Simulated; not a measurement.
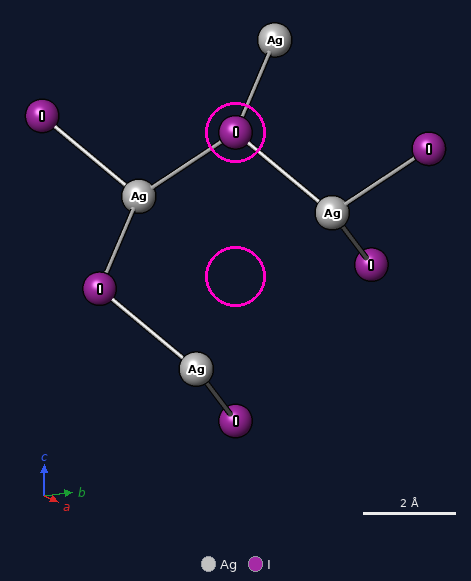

Perfect AgI. The picture is a ball-and-stick view of the atoms within 5.4 Å of one point, in a slice 5.0 Å thick across the line of sight, seen slightly off an axis.

Level of theory: DFT, PBEsol, PAW, plane waves. (plane-wave cutoff 420 eV; k-point mesh 1 × 1 × 1; mesh shifted by (0.25, 0.25, 0.25); collinear spin) Fermi-Dirac smearing of 0.01 eV. The axes drawn are those of the host's conventional cell.

An iodine atom is replaced by silver and an extra iodine atom is put between the host's atoms (an interstitial), the two sites 3.2 Å apart at the ringed places, in charge state 0. The supercell has 64 sites, and the atoms are relaxed at the host's cell.

> Predict the relaxed surroundings of the defect.

In the host the I atom has 4 Ag at 2.79 Å; the Ag atom ends with 6 Ag at 2.96 to 2.98 Å, 4 I at 3.10 to 3.12 Å. The I atom starts at a place that has, in the undisturbed host, about 4 Ag at 2.79 to 2.80 Å, 6 I at 3.22 to 3.23 Å around it and ends with 5 Ag at 2.80 to 3.10 Å. Of the host's atoms, a silver atom moves furthest from its site, by 0.39 Å. The Ag atom itself moves about 2.78 Å from where it was put, the exact value depending on how a shift of the host is counted. The I atom itself moves about 3.07 Å from where it was put, the exact value depending on how a shift of the host is counted. The cell's net moment is 0.99 μB.

The relaxed defect, seen from the same direction:

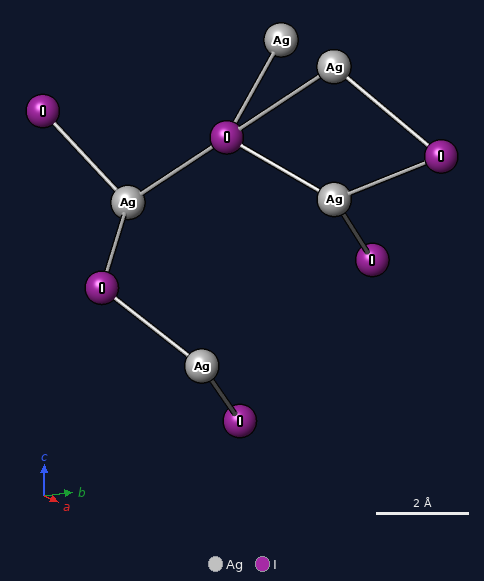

Timing: the PBEsol relaxation behind this (65 atoms in its input) needed 89 s (wall time) on one NVIDIA GB300 GPU, with 8 threads of Arm Neoverse V2. The command was `dft run in.yaml --threads 8 --pin off --max-ram 118750MiB --runs-dir r --events-out ev --progress --plain --backend cuda --devices 0,`. The machine was shared, so the time is rough. The program was a development build.
